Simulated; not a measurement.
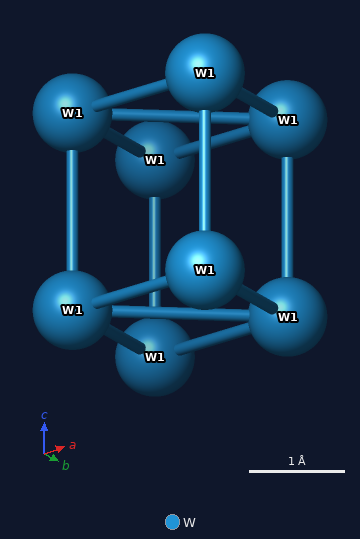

*The input geometry (ball-and-stick view of the cell of the calculation, seen at an oblique angle; atoms are numbered from 1 in the order of the input).*

Near neighbours in the crystal (not all of them lie inside the picture): W has 8 W at 2.13 to 2.28 Å.

## W: geometry relaxation

- system: W (P6/mmm, 1 atom in the cell)
- method: DFT, PBE, PAW with the program's default frozen-core files, scalar-relativistic, no spin polarisation

Its volume is 0.55 times that of the source entry. It belongs to a series of runs on one base structure; here: shape and atoms relaxed at 0.55 of the volume. Figures and captions count atoms from 1; the log counts them from 0 in places.

Output:
```
Engine: dft, aarch64-unknown-linux-gnu
Pseudopotentials: kind: paw
Pseudopotential: W, paw, valence charge 14, recommended cutoff 420 eV (normal), W.paw
Functional definition: PBE
  parameter kappa = 0.804
  parameter beta = 0.06672455060314922
  exchange = pbe_x(kappa = kappa, mu = beta*pi^2/3)
  correlation = pbe_c(beta = beta)
Crystal: 1 atoms, lattice volume = 9.628 Å³
Basis set: ecut = 420 eV, 199 PW (Γ), exchange–correlation on 32×32×30 points (8 copies of the dense FFT grid, shifted against one another)
Bands: 11, of which v1, the nominal top of the filled ones, is band 7 counted from 1 (6 counted from 0)
Symmetry: 24 space group operations
Space group: P6/mmm (ITA 191), of the structure as read, at distance tolerance 2.1e-5 Å
k-points: 333 of 5184
Non-local potential: W, projectors of the file, l = 0: 3, l = 1: 2, l = 2: 2, l = 3: 1
PAW form: soft (Blöchl's): semilocal exchange-correlation on the pseudo side does not see the compensation charge
PAW one-centre angular grid: W, 590 points (default); XC on 64 Gauss nodes
Initial density: superposition of atomic densities (neutral atoms: chi_scale 0, normalization atom), corrected by the library's trained network
Initial wavefunctions: pseudopotential atomic-orbital guess
Functional: x = pbe(κ = 0.804, μ = 0.2195149727645171), c = pbe(β = 0.06672455060314922)
SCF iter   1: F=—  HF=-10376.897755 eV  |F-HF|=—  |Δ(HF+E_count)|=         —  Δρ=7.49e-2  dr2=2.83e-1  ethr=1.77e-3  ⟨swp⟩=5.3  Hψ=20849  notcnv=0
preconditioner: auto → none  [metal: Δε(μ)=0.052 eV  Ē_g=14.505 eV  σ=0.080 eV  W_gap=0.16  n_scr=0 (ndim 8)  ℏωp=29.3 eV  f_vac=0.000  D(μ)=0.41/eV (n_scr^D=0)]
SCF iter   2: F=—  HF=-10376.793860 eV  |F-HF|=—  |Δ(HF+E_count)|=   1.04e-1  Δρ=3.15e-2  dr2=4.23e-2  ethr=1.77e-3  ⟨swp⟩=2.0  Hψ=7483  notcnv=0
SCF iter   3: F=—  HF=-10376.778510 eV  |F-HF|=—  |Δ(HF+E_count)|=   1.54e-2  Δρ=2.67e-3  dr2=2.45e-4  ethr=3.02e-4  ⟨swp⟩=2.5  Hψ=5992  notcnv=0
SCF iter   4: F=—  HF=-10376.778476 eV  |F-HF|=—  |Δ(HF+E_count)|=   3.41e-5  Δρ=2.89e-4  dr2=2.38e-6  ethr=1.75e-6  ⟨swp⟩=2.2  Hψ=5523  notcnv=0
SCF iter   5: F=—  HF=-10376.778478 eV  |F-HF|=—  |Δ(HF+E_count)|=   2.46e-6  Δρ=7.08e-5  dr2=9.85e-8  ethr=1.70e-8  ⟨swp⟩=2.2  Hψ=5549  notcnv=0
SCF iter   6: F=-10376.778478 eV  HF=-10376.778478 eV  |F-HF|=2.20e-10  |Δ(HF+E_count)|=   5.28e-8  Δρ=5.40e-6  dr2=8.59e-10  ethr=7.04e-10  ⟨swp⟩=6.2  Hψ=20029  notcnv=0
SCF 1 converged in 6 iterations: F = -10376.778478 eV  dr2 = 8.59e-10
  greatest PAW one-centre occupation: 0.999 electrons in one spin orbital (limit 2), on the W atom at site 0 (counted from 0), in its partial waves of l = 0
relax step   1: F+E_penalty+E_count = -10376.77847814 eV  Δ(F+E_penalty+E_count) = +0.000e0 eV  max|allowed force component| = 0.000e0 eV/Å  Δτ_max = 0.0000 Å  P = +463.972 GPa  Ω = 9.628 Å³  fix = [volume]  reactions: volume +463.972 GPa  (6 SCF iters, dr2 threshold 1.00e-7 eV, accepted)
Initial density: handed on by an earlier stage of this run
Initial wavefunctions: those handed on with the density
iter 1 solved again at ethr=2.52e-6 eV; its pass at ethr=3.10e-3 eV (dr2=3.53e-4 eV) is discarded
SCF iter   1: F=—  HF=-10376.779008 eV  |F-HF|=—  |Δ(HF+E_count)|=         —  Δρ=2.36e-3  dr2=4.78e-4  ethr=2.52e-6  ⟨swp⟩=2.2  Hψ=25236  notcnv=0
preconditioner: auto → none  [metal: Δε(μ)=0.030 eV  Ē_g=14.502 eV  σ=0.080 eV  W_gap=0.09  n_scr=0 (ndim 8)  ℏωp=29.3 eV  f_vac=0.000  D(μ)=0.36/eV (n_scr^D=0)]
SCF iter   2: F=—  HF=-10376.778804 eV  |F-HF|=—  |Δ(HF+E_count)|=   2.04e-4  Δρ=6.43e-4  dr2=2.85e-5  ethr=2.52e-6  ⟨swp⟩=2.4  Hψ=5522  notcnv=0
SCF iter   3: F=—  HF=-10376.778792 eV  |F-HF|=—  |Δ(HF+E_count)|=   1.19e-5  Δρ=1.06e-4  dr2=2.15e-7  ethr=2.04e-7  ⟨swp⟩=2.5  Hψ=5532  notcnv=0
SCF iter   4: F=-10376.778792 eV  HF=-10376.778792 eV  |F-HF|=3.46e-10  |Δ(HF+E_count)|=   4.45e-8  Δρ=5.60e-6  dr2=8.25e-10  ethr=7.14e-10  ⟨swp⟩=8.2  Hψ=18935  notcnv=0
SCF 2 converged in 4 iterations: F = -10376.778792 eV  dr2 = 8.25e-10
relax step   2: F+E_penalty+E_count = -10376.77879223 eV  Δ(F+E_penalty+E_count) = -3.141e-4 eV  max|allowed force component| = 0.000e0 eV/Å  Δτ_max = 0.0000 Å  P = +464.499 GPa  Ω = 9.628 Å³  energy of the carried Pulay correction = +1.618e-6 eV  fix = [volume]  reactions: volume +464.499 GPa  (4 SCF iters, dr2 threshold 1.00e-7 eV, accepted)
iter 1 solved again at ethr=5.03e-7 eV; its pass at ethr=3.10e-3 eV (dr2=7.04e-5 eV) is discarded
SCF iter   1: F=—  HF=-10376.779400 eV  |F-HF|=—  |Δ(HF+E_count)|=         —  Δρ=1.05e-3  dr2=9.49e-5  ethr=5.03e-7  ⟨swp⟩=2.2  Hψ=24338  notcnv=0
preconditioner: auto → none  [metal: Δε(μ)=0.047 eV  Ē_g=14.498 eV  σ=0.080 eV  W_gap=0.15  n_scr=0 (ndim 8)  ℏωp=29.3 eV  f_vac=0.000  D(μ)=0.36/eV (n_scr^D=0)]
SCF iter   2: F=—  HF=-10376.779359 eV  |F-HF|=—  |Δ(HF+E_count)|=   4.12e-5  Δρ=2.85e-4  dr2=5.64e-6  ethr=5.03e-7  ⟨swp⟩=2.4  Hψ=5528  notcnv=0
SCF iter   3: F=-10376.779357 eV  HF=-10376.779357 eV  |F-HF|=7.48e-9  |Δ(HF+E_count)|=   2.20e-6  Δρ=4.72e-5  dr2=4.30e-8  ethr=7.14e-10  ⟨swp⟩=7.2  Hψ=22198  notcnv=0
SCF 3 converged in 3 iterations: F = -10376.779357 eV  dr2 = 4.30e-8
relax step   3: F+E_penalty+E_count = -10376.77935681 eV  Δ(F+E_penalty+E_count) = -5.646e-4 eV  max|allowed force component| = 0.000e0 eV/Å  Δτ_max = 0.0000 Å  P = +464.245 GPa  Ω = 9.628 Å³  energy of the carried Pulay correction = +8.990e-7 eV  fix = [volume]  reactions: volume +464.245 GPa  (3 SCF iters, dr2 threshold 1.00e-7 eV, accepted)
Initial wavefunctions: pseudopotential atomic-orbital guess (no wavefunctions were taken with the density)
iter 1 solved again at ethr=2.05e-8 eV; its pass at ethr=3.10e-3 eV (dr2=2.87e-6 eV) is discarded
SCF iter   1: F=—  HF=-10376.779351 eV  |F-HF|=—  |Δ(HF+E_count)|=         —  Δρ=4.28e-5  dr2=3.53e-8  ethr=2.05e-8  ⟨swp⟩=3.6  Hψ=31341  notcnv=0
preconditioner: auto → none  [metal: Δε(μ)=0.050 eV  Ē_g=14.498 eV  σ=0.080 eV  W_gap=0.15  n_scr=0 (ndim 8)  ℏωp=29.3 eV  f_vac=0.000  D(μ)=0.36/eV (n_scr^D=0)]
SCF iter   2: F=—  HF=-10376.779352 eV  |F-HF|=—  |Δ(HF+E_count)|=   4.44e-7  Δρ=2.19e-5  dr2=9.26e-9  ethr=2.52e-10  ⟨swp⟩=2.0  Hψ=5226  notcnv=0
SCF iter   3: F=-10376.779352 eV  HF=-10376.779352 eV  |F-HF|=7.28e-12  |Δ(HF+E_count)|=   3.83e-9  Δρ=1.56e-6  dr2=6.60e-11  ethr=5.28e-12  ⟨swp⟩=6.7  Hψ=22661  notcnv=0
SCF 4 converged in 3 iterations: F = -10376.779352 eV  dr2 = 6.60e-11
relax step   4: F+E_penalty+E_count = -10376.77935188 eV  Δ(F+E_penalty+E_count) = +4.939e-6 eV  max|allowed force component| = 0.000e0 eV/Å  Δτ_max = 0.0000 Å  P = +464.247 GPa  Ω = 9.628 Å³  fix = [volume]  reactions: volume +464.247 GPa  stress off target by 5.64e-3 GPa on what of the cell is left free  SCF on the basis re-selected at this cell (its energy is not comparable with the rows above)  (3 SCF iters)
```

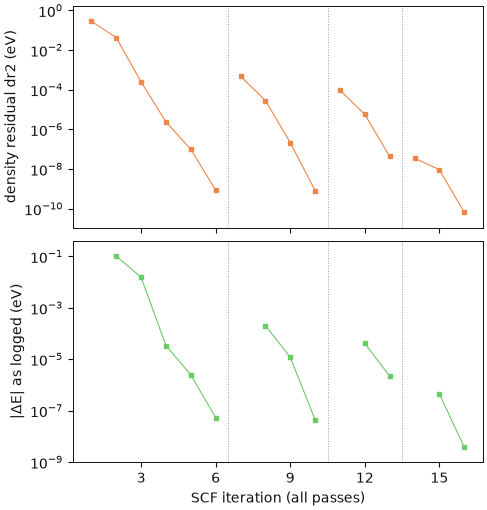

*Convergence of the self-consistent field: density residual dr2 and size of the energy change against the SCF iteration. The dotted lines part the SCF passes of the relaxation: geometry steps, rejected trials and re-solves on a re-selected basis.*

The passes take 6, 4, 3 and 3 iterations.

```
basis re-selected at this cell: Δ(F+E_penalty+E_count) = +4.939e-6 eV, ΔP = +0.001 GPa vs the last step (what re-selecting the basis moved, of the pressure what is left beyond the Pulay correction that the steps carried, after the strain that the cell walked since its last selection, with what the two solves' SCF thresholds leave and, on support functions, any second-order correction that the steps lacked; it is no measure of the basis error at this ecutwfc). This SCF's stress stands 5.64e-3 GPa from its target on what of the cell is left free (relax.cell.stress_tol is 4.30e-1 GPa) and its largest allowed force component is 0.00e0 eV/Å (relax.f_tol is 5.00e-3 eV/Å): within both
SCF converged after 3 iterations
Free energy (F): -10376.779352 eV
Harris-Foulkes:  -10376.779352 eV  (|F-HF|=7.28e-12)
Internal energy: -10376.771574 eV  (E = F + TS)
E sigma→0 (E₀):  -10376.775463 eV
Entropy (-TS):   -0.007778 eV (-7.778 meV/atom)
Fermi energy:    38.457116 eV
--- Per-component energies (eV) ---
  E_band       = 127.012600
  E_kinetic    = 490.246496
  E_local      = -278.871142  (includes V_loc(G=0)·N_el)
  E_nonlocal   = 10.769942
  E_hartree    = 144.580935
  E_xc         = -277.488321
  E_vxc        = -252.813451  (∫ρ·V_xc dr)
  E_paw        = -8568.435245  (= ΣΔE_a)
  E_vpaw       = -131.481069  (= ΣTr[D̂ρ^β])
  E_aug_tail   = -0.000071  (compensation charges beyond the density's cutoff)
  E_ewald      = -1897.574170
  E_smearing   = -0.007778  (= −TS)
  E_closure    = 0.000000  (closes the sum)
  Σ components = -10376.779352   (vs F -10376.779352, Δ=0.00e0)
--- Forces (eV/Å), atoms counted from 1 ---
  atom   1  W      0.00000000     0.00000000     0.00000000
  max |Σ_I F_I| component: 8.22e-33 eV/Å
--- Stress (GPa, compression-positive) ---
      464.243770       0.000000       0.000000
       -0.000000     464.243770       0.000000
        0.000000       0.000000     464.252235
  P = ⅓ Tr σ = 464.2466 GPa (4642.466 kbar)
--- Band table (eV; the first three rows and the last of 333) ---
  k-point 0: bands = ["-36.4886", "2.2313", "2.2313", "2.5795", "27.1200", "29.4190", "35.8425", "35.8425", "49.1835", "49.1835", "51.1182"]
  k-point 1: bands = ["-36.4524", "2.2193", "2.2580", "2.2580", "27.3392", "29.9225", "35.9125", "35.9125", "48.5909", "48.5909", "51.2288"]
  k-point 2: bands = ["-36.3487", "1.2590", "2.3351", "2.3351", "27.8338", "31.4416", "36.1161", "36.1161", "47.1269", "47.1269", "51.5583"]
  k-point 332: bands = ["-34.3850", "-2.9114", "-1.1194", "-1.1194", "29.0858", "29.0858", "39.3394", "39.3394", "50.6924", "58.6460", "60.8427"]
--- Relaxed structure (3 steps of the walk, 3 accepted, 1 SCFs on fresh bases) ---
  F+E_penalty+E_count = -10376.77935188 eV   max|allowed force component| = 0.000e0 eV/Å   (the final SCF, on the basis selected at the relaxed cell)
  cell:  # Å, volume = 9.6285 Å³
    - [2.28677139636694, 2.498301122668359e-34, 1.5851289881757866e-33]
    - [-1.14338569818347, 1.980402121901384, -4.941379784280336e-34]
    - [1.4793854826674466e-33, 3.2160553971031443e-34, 2.12608991637658]
  atoms:
    - { symbol: W, position: [0.0, 0.0, 0.0] }
```

File rho_z.tsv:
```
# z_ang	rho[e/angstrom^3]
# format = dft-planar-average/11
# lattice	2.286771396	0.000000000	0.000000000
# lattice	-1.143385698	1.980402122	-0.000000000
# lattice	0.000000000	0.000000000	2.126089916
# sites	1
# site	74	0.000000000	0.000000000	0.000000000
0.000000	2.405947e0
0.141739	2.335289e0
0.283479	2.107341e0
0.425218	1.730192e0
0.566957	1.295517e0
0.708697	9.292056e-1
0.850436	7.004390e-1
0.992175	6.041901e-1
1.133915	6.041901e-1
1.275654	7.004390e-1
1.417393	9.292056e-1
1.559133	1.295517e0
1.700872	1.730192e0
1.842611	2.107341e0
1.984351	2.335289e0
```

File v_z.tsv:
```
# z_ang	v_es[eV]	v_tot[eV]
# format = dft-planar-average/11
# xc	pbe
# density_cutoff_ev	1680
# datasets	W=:simpson_from_first_knot:soft
# lattice	2.286771396	0.000000000	0.000000000
# lattice	-1.143385698	1.980402122	-0.000000000
# lattice	0.000000000	0.000000000	2.126089916
# sites	1
# site	74	0.000000000	0.000000000	0.000000000
0.000000	3.626532e0	-1.711660e1
0.141739	4.582925e0	-1.582949e1
0.283479	7.392184e0	-1.202215e1
0.425218	1.179866e1	-6.094096e0
0.566957	1.726367e1	1.112689e0
0.708697	2.288946e1	8.223096e0
0.850436	2.752027e1	1.380447e1
0.992175	3.005545e1	1.665294e1
1.133915	3.005545e1	1.665294e1
1.275654	2.752027e1	1.380447e1
1.417393	2.288946e1	8.223096e0
1.559133	1.726367e1	1.112689e0
1.700872	1.179866e1	-6.094096e0
1.842611	7.392184e0	-1.202215e1
1.984351	4.582925e0	-1.582949e1
```

Trajectory as extended XYZ (Å, eV, eV/Å), 4 frames, from step=1 to step=4:
```
1
Lattice="2.2839 0.0000 0.0000 -1.1419 1.9779 0.0000 0.0000 0.0000 2.1315" Properties=species:S:1:pos:R:3:forces:R:3 step=1 energy=-10376.77848 pressure_GPa=463.97
W     0.0000    0.0000    0.0000    0.0000   0.0000   0.0000
1
Lattice="2.2891 0.0000 0.0000 -1.1446 1.9824 0.0000 0.0000 0.0000 2.1218" Properties=species:S:1:pos:R:3:forces:R:3 step=2 energy=-10376.77879 pressure_GPa=464.50
W     0.0000    0.0000    0.0000    0.0000   0.0000   0.0000
1
Lattice="2.2868 0.0000 0.0000 -1.1434 1.9804 0.0000 0.0000 0.0000 2.1261" Properties=species:S:1:pos:R:3:forces:R:3 step=3 energy=-10376.77936 pressure_GPa=464.25
W     0.0000    0.0000    0.0000    0.0000   0.0000   0.0000
1
Lattice="2.2868 0.0000 0.0000 -1.1434 1.9804 0.0000 0.0000 0.0000 2.1261" Properties=species:S:1:pos:R:3:forces:R:3 step=4 energy=-10376.77935 pressure_GPa=464.25
W     0.0000    0.0000    0.0000    0.0000   0.0000   0.0000
```

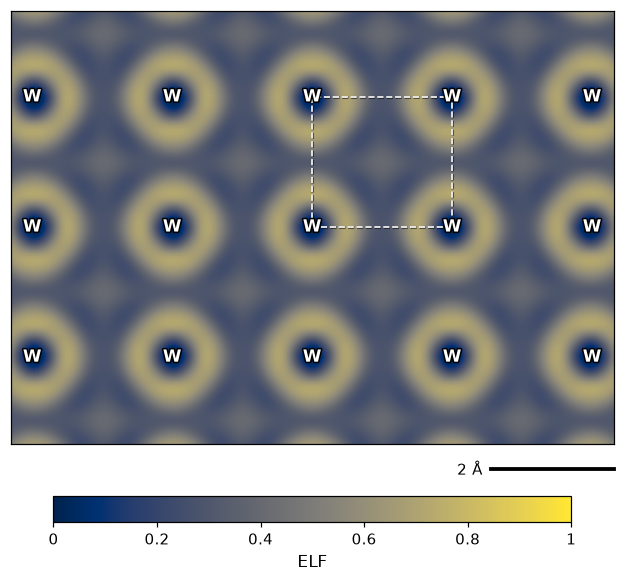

*Electron localisation function on the (010) plane of the conventional cell.*

Atoms in the plane: W. W–W (2.13 Å): the ELF is about 0.30 at the midpoint (no shared electron pair). W–W (2.29 Å): the ELF is about 0.30 at the midpoint (no localised pair between them). The strong features right at W lie inside the PAW spheres (semicore, d or f shells) and say nothing about bonding. The fields are those of the smooth PAW valence density.

This output came from the following input.

Input:
```yaml
crystal:
  lattice:
    - [2.2838634202, 0.0, 0.0]
    - [-1.1419317101, 1.9778837407, 0.0]
    - [0.0, 0.0, 2.1315075388]
  atoms:
    - { symbol: W, position: [0.0, 0.0, 0.0] }
kpoints:
  mp_grid: { grid: [18, 18, 16] }
scf:
  occupations: { method: fermi_dirac, width: 0.08 }
hamiltonian:
  xc: pbe
  pseudopotentials: { kind: paw }
output:
  forces: true
  stress: true
  write_density: true
  write_potential: true
  elf: true
  volumetric_format: npy
relax:
  f_tol: 0.005
  max_steps: 30
  cell: { stress_tol: 0.43, fix: [volume] }
```

Command:
```bash
dft run input.yaml --threads 1 --pin off --max-ram 2048MiB --backend cpu --events-out ev --progress --plain --runs-dir out
```

Key numbers:

```tsv
quantity	value
outcome	converged
space group (tolerance 0.01 Å)	P6/mmm (191)
electrons treated	14
free energy	−10376.7794 eV
Fermi energy	38.457 eV
pressure	464.25 GPa
final volume	9.63 Å³
largest force (length of the vector) at the end	under 0.001 eV/Å
final cell	a = 2.287 Å, b = 2.287 Å, c = 2.126 Å, α = 90.00°, β = 90.00°, γ = 120.00°
hardware	1 thread of Arm Neoverse V1, 24 GiB of memory available, shared host
wall time	10 s
peak memory	0.32 GiB
```

Notes:

Spin–orbit coupling is left out, which matters for W. The cell is under a pressure of 464 GPa at this level, so it is not at its volume of zero pressure.
